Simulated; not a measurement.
# AlP: molecular dynamics (part 3 of 3)

The same run, continued: AlP (F-43m, 16 atoms in the cell); DFT, r2SCAN, plane waves, PAW, no spin polarisation; cutoff 500 eV, 2×2×2 k-mesh, Fermi–Dirac smearing of 0.052 eV. The structure was built on a prototype by a generator. The geometry comes from this level: r2SCAN. It belongs to a series of runs on one base structure; here: nve at 600 K.

Geometry of the input (Å; fractional positions):
```
0.0000  5.4785  5.4785
5.4785  0.0000  5.4785
5.4785  5.4785  0.0000
Al 0.0000  0.0000  0.0000
P  0.1250  0.1250  0.1250
Al 0.0000  -0.0000  0.5000
P  0.1250  0.1250  0.6250
Al 0.0000  0.5000  -0.0000
P  0.1250  0.6250  0.1250
Al 0.0000  0.5000  0.5000
P  0.1250  0.6250  0.6250
Al 0.5000  0.0000  -0.0000
P  0.6250  0.1250  0.1250
Al 0.5000  -0.0000  0.5000
P  0.6250  0.1250  0.6250
Al 0.5000  0.5000  -0.0000
P  0.6250  0.6250  0.1250
Al 0.5000  0.5000  0.5000
P  0.6250  0.6250  0.6250
```

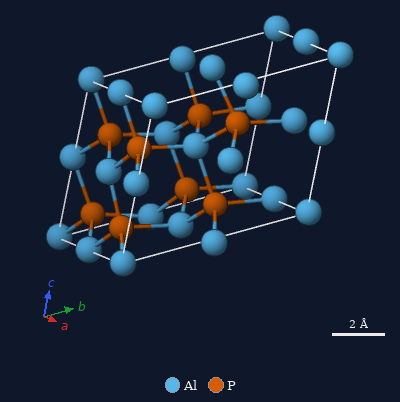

Fig. 1: The geometry at step 18 of the log (ball-and-stick view of the cell of the calculation, seen slightly off an axis).

Trajectory as extended XYZ, continued
```
16
Lattice="0.0000 5.4785 5.4785 5.4785 0.0000 5.4785 5.4785 5.4785 0.0000" Properties=species:S:1:pos:R:3:forces:R:3 step=7 time_fs=10.5 energy=-10407.43457 temperature=388.4
Al    0.0529   -0.0300   -0.0081   -0.7591   0.4993   0.6163
P     1.3781    1.3551    1.3557    0.1047   0.4008   0.1521
Al    2.7822    2.7125   -0.0561   -0.6939   0.7378   0.8439
P     4.1457    4.1046    1.3734   -0.2855  -0.1794  -0.0472
Al    2.6797    0.0121    2.7970    0.2421  -0.4702  -0.4839
P     4.1326    1.3206    4.1001   -0.2832   0.2174   0.2260
Al    5.4851    2.6938    2.7389   -0.2151   0.1920  -0.1446
P     6.7557    4.0984    4.1247    0.7442  -0.0818   0.0214
Al    0.0171    2.7443    2.7557   -0.2638   0.3663  -0.8403
P     1.3294    4.2017    4.0756    0.6675  -1.4508   0.1377
Al    2.7727    5.4777    2.8100    0.1203  -0.2617  -1.0153
P     4.0952    6.8675    4.0908    0.5980   0.1228  -0.1088
Al    2.7300    2.7116    5.4334    0.0934   0.3957   0.4072
P     4.0638    4.1294    6.8494    0.2330   0.0092  -0.1460
Al    5.4688    5.5415    5.4158   -0.0110  -0.4343   1.3910
P     6.9059    6.8379    6.9253   -0.2916  -0.0631  -1.0094
16
Lattice="0.0000 5.4785 5.4785 5.4785 0.0000 5.4785 5.4785 5.4785 0.0000" Properties=species:S:1:pos:R:3:forces:R:3 step=9 time_fs=13.5 energy=-10407.25420 temperature=295.7
Al    0.0638   -0.0358   -0.0070   -0.9088   0.6010   0.7448
P     1.3810    1.3529    1.3524    0.1229   0.4797   0.1937
Al    2.7906    2.7091   -0.0673   -0.8391   0.8794   1.0075
P     4.1547    4.1025    1.3743   -0.3413  -0.2192  -0.0573
Al    2.6640    0.0129    2.8108    0.2964  -0.5517  -0.5765
P     4.1380    1.3076    4.0987   -0.3594   0.2684   0.2667
Al    5.4857    2.6819    2.7379   -0.2475   0.2251  -0.1629
P     6.7329    4.0950    4.1293    0.8905  -0.0888   0.0283
Al    0.0205    2.7478    2.7556   -0.3087   0.4281  -0.9882
P     1.3212    4.2211    4.0669    0.7863  -1.7413   0.1346
Al    2.7829    5.4760    2.8245    0.1412  -0.3180  -1.2079
P     4.0941    6.8737    4.0851    0.7246   0.1539  -0.1278
Al    2.7279    2.7060    5.4228    0.1238   0.4592   0.4970
P     4.0520    4.1354    6.8490    0.2711   0.0026  -0.1704
Al    5.4660    5.5571    5.4058    0.0011  -0.5293   1.6347
P     6.9209    6.8346    6.9424   -0.3533  -0.0491  -1.2163
16
Lattice="0.0000 5.4785 5.4785 5.4785 0.0000 5.4785 5.4785 5.4785 0.0000" Properties=species:S:1:pos:R:3:forces:R:3 step=12 time_fs=18.0 energy=-10407.05345 temperature=192.4
Al    0.0746   -0.0409   -0.0009   -1.0059   0.6672   0.8082
P     1.3860    1.3522    1.3486    0.1350   0.5572   0.2498
Al    2.7981    2.7092   -0.0781   -0.9601   0.9778   1.1240
P     4.1665    4.0981    1.3753   -0.4047  -0.2618  -0.0634
Al    2.6423    0.0107    2.8279    0.3667  -0.6155  -0.6642
P     4.1442    1.2897    4.0981   -0.4631   0.3329   0.3002
Al    5.4852    2.6654    2.7356   -0.2579   0.2465  -0.1599
P     6.7035    4.0894    4.1364    1.0297  -0.0775   0.0439
Al    0.0237    2.7558    2.7494   -0.3504   0.4763  -1.1116
P     1.3130    4.2410    4.0545    0.8747  -1.9906   0.1642
Al    2.7992    5.4714    2.8388    0.1538  -0.3662  -1.3669
P     4.0965    6.8837    4.0759    0.8265   0.1959  -0.1114
Al    2.7255    2.7004    5.4099    0.1589   0.5117   0.5792
P     4.0359    4.1443    6.8476    0.3099  -0.0086  -0.1927
Al    5.4617    5.5772    5.4008    0.0212  -0.6335   1.8291
P     6.9416    6.8294    6.9615   -0.4343  -0.0118  -1.4287
16
Lattice="0.0000 5.4785 5.4785 5.4785 0.0000 5.4785 5.4785 5.4785 0.0000" Properties=species:S:1:pos:R:3:forces:R:3 step=14 time_fs=21.0 energy=-10406.99825 temperature=164.0
Al    0.0777   -0.0416    0.0064   -0.9747   0.6472   0.7456
P     1.3899    1.3536    1.3469    0.1314   0.5787   0.2807
Al    2.7992    2.7132   -0.0808   -0.9661   0.9576   1.1038
P     4.1730    4.0943    1.3757   -0.4334  -0.2774  -0.0605
Al    2.6293    0.0067    2.8367    0.4059  -0.6177  -0.6873
P     4.1468    1.2788    4.0987   -0.5212   0.3675   0.3040
Al    5.4838    2.6554    2.7333   -0.2382   0.2407  -0.1357
P     6.6875    4.0854    4.1412    1.0669  -0.0557   0.0571
Al    0.0244    2.7629    2.7409   -0.3622   0.4778  -1.1258
P     1.3107    4.2473    4.0468    0.8735  -2.0205   0.2250
Al    2.8106    5.4670    2.8430    0.1474  -0.3660  -1.3783
P     4.1009    6.8911    4.0694    0.8251   0.2168  -0.0631
Al    2.7245    2.6987    5.4036    0.1711   0.5202   0.5926
P     4.0262    4.1502    6.8459    0.3251  -0.0150  -0.1984
Al    5.4589    5.5880    5.4047    0.0314  -0.6729   1.8401
P     6.9538    6.8258    6.9693   -0.4820   0.0187  -1.4998
16
Lattice="0.0000 5.4785 5.4785 5.4785 0.0000 5.4785 5.4785 5.4785 0.0000" Properties=species:S:1:pos:R:3:forces:R:3 step=16 time_fs=24.0 energy=-10407.01233 temperature=171.1
Al    0.0778   -0.0402    0.0162   -0.8725   0.5821   0.6031
P     1.3941    1.3567    1.3460    0.1177   0.5741   0.3044
Al    2.7973    2.7202   -0.0800   -0.9131   0.8713   1.0072
P     4.1783    4.0897    1.3760   -0.4495  -0.2825  -0.0530
Al    2.6176    0.0008    2.8433    0.4378  -0.5884  -0.6827
P     4.1478    1.2690    4.1001   -0.5671   0.3952   0.2939
Al    5.4817    2.6461    2.7307   -0.1984   0.2201  -0.0937
P     6.6745    4.0813    4.1463    1.0613  -0.0242   0.0705
Al    0.0240    2.7717    2.7287   -0.3616   0.4550  -1.0851
P     1.3107    4.2480    4.0398    0.8328  -1.9466   0.3176
Al    2.8225    5.4613    2.8427    0.1270  -0.3353  -1.3143
P     4.1076    6.8990    4.0627    0.7688   0.2259   0.0138
Al    2.7240    2.6987    5.3992    0.1725   0.5089   0.5715
P     4.0175    4.1560    6.8437    0.3320  -0.0199  -0.1974
Al    5.4562    5.5968    5.4146    0.0362  -0.6852   1.7568
P     6.9648    6.8224    6.9730   -0.5238   0.0497  -1.5125
16
Lattice="0.0000 5.4785 5.4785 5.4785 0.0000 5.4785 5.4785 5.4785 0.0000" Properties=species:S:1:pos:R:3:forces:R:3 step=18 time_fs=27.0 energy=-10407.08439 temperature=208.1
Al    0.0750   -0.0370    0.0278   -0.7150   0.4851   0.3992
P     1.3986    1.3613    1.3459    0.0932   0.5422   0.3192
Al    2.7924    2.7301   -0.0759   -0.8088   0.7290   0.8453
P     4.1823    4.0844    1.3761   -0.4506  -0.2774  -0.0428
Al    2.6074   -0.0070    2.8476    0.4609  -0.5295  -0.6523
P     4.1473    1.2603    4.1024   -0.5978   0.4158   0.2714
Al    5.4789    2.6376    2.7277   -0.1417   0.1871  -0.0355
P     6.6644    4.0770    4.1515    1.0163   0.0146   0.0817
Al    0.0224    2.7818    2.7131   -0.3483   0.4089  -0.9902
P     1.3131    4.2433    4.0337    0.7650  -1.7838   0.4275
Al    2.8348    5.4546    2.8381    0.0907  -0.2731  -1.1802
P     4.1165    6.9076    4.0560    0.6654   0.2172   0.1119
Al    2.7241    2.7003    5.3967    0.1628   0.4787   0.5177
P     4.0096    4.1619    6.8409    0.3301  -0.0234  -0.1898
Al    5.4537    5.6033    5.4301    0.0348  -0.6695   1.5837
P     6.9742    6.8190    6.9723   -0.5570   0.0782  -1.4669
16
Lattice="0.0000 5.4785 5.4785 5.4785 0.0000 5.4785 5.4785 5.4785 0.0000" Properties=species:S:1:pos:R:3:forces:R:3 step=21 time_fs=31.5 energy=-10407.25155 temperature=294.0
Al    0.0668   -0.0293    0.0474   -0.4196   0.3124   0.0366
P     1.4059    1.3711    1.3475    0.0365   0.4432   0.3216
Al    2.7804    2.7490   -0.0649   -0.5818   0.4430   0.5185
P     4.1859    4.0749    1.3761   -0.4171  -0.2527  -0.0284
Al    2.5947   -0.0218    2.8503    0.4753  -0.3919  -0.5633
P     4.1434    1.2495    4.1072   -0.6099   0.4322   0.2190
Al    5.4740    2.6259    2.7231   -0.0347   0.1226   0.0756
P     6.6546    4.0708    4.1598    0.8852   0.0808   0.0879
Al    0.0179    2.7995    2.6838   -0.3027   0.2997  -0.7507
P     1.3207    4.2270    4.0268    0.6383  -1.4159   0.5790
Al    2.8537    5.4430    2.8245    0.0040  -0.1252  -0.8687
P     4.1331    6.9216    4.0467    0.4489   0.1623   0.2737
Al    2.7252    2.7055    5.3959    0.1302   0.3996   0.3851
P     3.9996    4.1705    6.8358    0.3080  -0.0271  -0.1666
Al    5.4500    5.6091    5.4625    0.0223  -0.5955   1.1727
P     6.9855    6.8145    6.9638   -0.5829   0.1125  -1.2919
16
Lattice="0.0000 5.4785 5.4785 5.4785 0.0000 5.4785 5.4785 5.4785 0.0000" Properties=species:S:1:pos:R:3:forces:R:3 step=23 time_fs=34.5 energy=-10407.36300 temperature=351.3
Al    0.0595   -0.0228    0.0608   -0.2120   0.1969  -0.2043
P     1.4108    1.3793    1.3497   -0.0134   0.3455   0.3088
Al    2.7699    2.7636   -0.0554   -0.4020   0.2267   0.2740
P     4.1869    4.0677    1.3759   -0.3672  -0.2263  -0.0239
Al    2.5882   -0.0332    2.8498    0.4689  -0.2733  -0.4798
P     4.1387    1.2437    4.1112   -0.5929   0.4330   0.1747
Al    5.4705    2.6186    2.7203    0.0431   0.0762   0.1586
P     6.6511    4.0670    4.1656    0.7636   0.1265   0.0806
Al    0.0137    2.8125    2.6612   -0.2536   0.2033  -0.5315
P     1.3280    4.2110    4.0242    0.5473  -1.1173   0.6421
Al    2.8664    5.4347    2.8117   -0.0746   0.0023  -0.6070
P     4.1459    6.9316    4.0414    0.2832   0.0985   0.3732
Al    2.7265    2.7106    5.3969    0.0999   0.3256   0.2720
P     3.9940    4.1761    6.8318    0.2781  -0.0298  -0.1437
Al    5.4477    5.6105    5.4891    0.0097  -0.5170   0.8153
P     6.9910    6.8118    6.9536   -0.5783   0.1291  -1.1092
16
Lattice="0.0000 5.4785 5.4785 5.4785 0.0000 5.4785 5.4785 5.4785 0.0000" Properties=species:S:1:pos:R:3:forces:R:3 step=25 time_fs=37.5 energy=-10407.44576 temperature=393.9
Al    0.0515   -0.0158    0.0735   -0.0140   0.0890  -0.4202
P     1.4158    1.3884    1.3527   -0.0707   0.2271   0.2843
Al    2.7582    2.7789   -0.0449   -0.2125   0.0058   0.0309
P     4.1868    4.0598    1.3757   -0.2943  -0.1929  -0.0257
Al    2.5832   -0.0456    2.8477    0.4485  -0.1391  -0.3814
P     4.1323    1.2392    4.1156   -0.5551   0.4249   0.1256
Al    5.4671    2.6116    2.7180    0.1194   0.0326   0.2420
P     6.6499    4.0634    4.1716    0.6221   0.1713   0.0615
Al    0.0087    2.8262    2.6368   -0.1886   0.0914  -0.2720
P     1.3368    4.1919    4.0233    0.4521  -0.7954   0.6588
Al    2.8789    5.4264    2.7970   -0.1661   0.1439  -0.3204
P     4.1595    6.9418    4.0371    0.1138   0.0186   0.4537
Al    2.7281    2.7168    5.3989    0.0670   0.2363   0.1496
P     3.9892    4.1817    6.8274    0.2346  -0.0343  -0.1154
Al    5.4454    5.6103    5.5183   -0.0036  -0.4210   0.4099
P     6.9948    6.8095    6.9402   -0.5525   0.1417  -0.8810
16
Lattice="0.0000 5.4785 5.4785 5.4785 0.0000 5.4785 5.4785 5.4785 0.0000" Properties=species:S:1:pos:R:3:forces:R:3 step=28 time_fs=42.0 energy=-10407.48100 temperature=412.0
Al    0.0396   -0.0047    0.0899    0.2427  -0.0557  -0.6705
P     1.4228    1.4031    1.3587   -0.1643   0.0244   0.2273
Al    2.7394    2.8017   -0.0293    0.0709  -0.3114  -0.2968
P     4.1853    4.0471    1.3753   -0.1470  -0.1306  -0.0402
Al    2.5784   -0.0649    2.8425    0.3910   0.0784  -0.2158
P     4.1198    1.2346    4.1230   -0.4606   0.3956   0.0471
Al    5.4629    2.6012    2.7161    0.2196  -0.0180   0.3541
P     6.6511    4.0591    4.1810    0.3878   0.2326   0.0081
Al    0.0001    2.8471    2.5990   -0.0634  -0.0978   0.1711
P     1.3524    4.1594    4.0255    0.2935  -0.2959   0.5865
Al    2.8964    5.4150    2.7733   -0.3144   0.3616   0.1183
P     4.1803    6.9571    4.0332   -0.1292  -0.1139   0.5244
Al    2.7308    2.7274    5.4026    0.0215   0.0785  -0.0288
P     3.9831    4.1898    6.8202    0.1442  -0.0473  -0.0653
Al    5.4419    5.6075    5.5641   -0.0205  -0.2579  -0.2447
P     6.9977    6.8068    6.9157   -0.4719   0.1573  -0.4748
16
Lattice="0.0000 5.4785 5.4785 5.4785 0.0000 5.4785 5.4785 5.4785 0.0000" Properties=species:S:1:pos:R:3:forces:R:3 step=30 time_fs=45.0 energy=-10407.43732 temperature=389.5
Al    0.0325    0.0025    0.0983    0.3786  -0.1425  -0.7806
P     1.4269    1.4130    1.3636   -0.2267  -0.1163   0.1772
Al    2.7271    2.8157   -0.0200    0.2497  -0.5026  -0.4735
P     4.1837    4.0381    1.3749   -0.0322  -0.0802  -0.0540
Al    2.5767   -0.0775    2.8380    0.3364   0.2249  -0.1006
P     4.1099    1.2330    4.1280   -0.3743   0.3644  -0.0058
Al    5.4609    2.5942    2.7162    0.2704  -0.0367   0.4115
P     6.6533    4.0570    4.1873    0.2280   0.2675  -0.0434
Al   -0.0060    2.8607    2.5742    0.0338  -0.2314   0.4824
P     1.3638    4.1365    4.0291    0.1714   0.0357   0.4772
Al    2.9069    5.4087    2.7578   -0.4085   0.4945   0.3911
P     4.1938    6.9670    4.0324   -0.2763  -0.1993   0.5350
Al    2.7328    2.7348    5.4050   -0.0003  -0.0379  -0.1287
P     3.9796    4.1951    6.8152    0.0710  -0.0619  -0.0282
Al    5.4395    5.6045    5.5939   -0.0276  -0.1458  -0.6798
P     6.9980    6.8056    6.8976   -0.3933   0.1676  -0.1799
```

Results in brief

| quantity | value |
| --- | --- |
| outcome | finished |
| mean temperature over the second half | 312 K |
| trajectory | 30 steps, 45 fs |
| ensemble | nve |
| temperature in the input | 600 K |
| time step | 1.5 fs |
| space group of the start (tolerance 0.01 Å) | F-43m (216) |
| electrons treated | 64 |
| potential energy (free energy of the electrons) (last step) | −10407.4373 eV |
| Fermi energy (last step) | 5.747 eV |
| largest force (length of the vector) (last step) | 0.879 eV/Å |
| wall time | 4.4 min (CPU time 17 min) |
| peak memory | 1.8 GiB |

Remarks

The k-point mesh may be coarse for a cell of this size, so the results may not be converged. So short a trajectory is not equilibrated.
